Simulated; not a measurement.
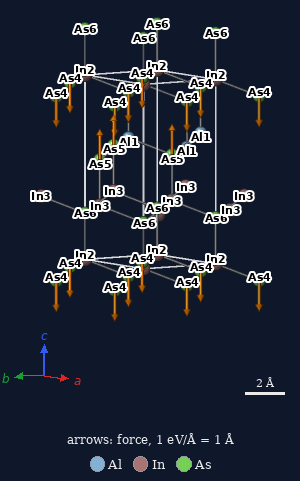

Starting geometry of crystalline AlIn₂As₃ (a generated structure, set up in P3m1) (coarse preliminary run) with the computed forces as orange arrows. A ball-and-stick model of the cell of the calculation, seen from a free direction.

All numbers below come from DFT PBE, scalar-relativistic, plane waves, PAW.

The input:
```yaml
crystal:
  lattice:
    - [4.02421951, 0.0, 0.0]
    - [-2.01210976, 3.48507633, 0.0]
    - [0.0, 0.0, 9.85728442]
  atoms:
    - { symbol: Al, position: [0.33333333, 0.66666667, 0.66666667] }
    - { symbol: In, position: [0.0, 0.0, 0.0] }
    - { symbol: In, position: [0.66666667, 0.33333333, 0.33333333] }
    - { symbol: As, position: [0.33333333, 0.66666667, 0.91666667] }
    - { symbol: As, position: [0.66666667, 0.33333333, 0.58333333] }
    - { symbol: As, position: [0.0, 0.0, 0.25] }
basis:
  ecutwfc: 420
kpoints:
  mp_grid: { grid: [6, 6, 2] }
hamiltonian:
  xc: pbe
scf:
  occupations: { method: gaussian, width: 0.1 }
  lower_state_search: "off"
output:
  forces: true
  stress: true
  eigenvalues: true
relax:
  adjacent_minimum: "off"
  f_tol: 0.04
  max_steps: 70
  cell: { stress_tol: 0.4 }
```

Command:
```bash
dft run input.yaml --threads 1 --pin off --max-ram 2560MiB --backend cpu --events-out ev --progress --plain --runs-dir out
```

> Is this structure relaxed? If not, where do the atoms go?

It isn't relaxed: the largest force vector, on As atoms, is 1.69 eV/Å. The atoms end up moving mostly along the starting forces (cosine between the two patterns 0.91). Over 3 accepted moves (4 points after the start) the energy falls by 208 meV per atom. Largest force component: 1.7 eV/Å at the start, 0.016 eV/Å at the end. Pressure: 14.98 GPa at the start and 0.08 GPa at the end. At 1 point the geometry stayed and the basis and grid were re-selected for the new cell (energy shift of 1.3 meV per atom at most each time). As4 moves most relative to the cell: 0.14 Å along −c. By element the largest moves are As 0.14 Å, In 0.08 Å. Al stays in place. The drawn cell changes as follows: a = b 4.024 → 4.262 Å (+5.9 %), c 9.857 → 10.457 Å (+6.1 %); the volume changes by +19.0 %. Among the contacts that change: In3–As5 2.464 → 2.680 Å, In2–As6 2.464 → 2.660 Å, In2–As4 2.464 → 2.640 Å, Al1–As5 2.464 → 2.566 Å. Among the angles between lasting bonds that change: Al1–As5–In3 109.5° → 106.5°, As4–Al1–As5 109.5° → 106.5°, Al1–As5–Al1 109.5° → 112.3°. The space group stays P3m1 (No. 156).

Time and hardware: the PBE cell relaxation behind this (6 atoms in its input) took 56 s on one thread of Intel Xeon at 2.7 GHz, with a peak memory of 0.45 GiB. The host was shared, so the time is rough. The program was a development build.
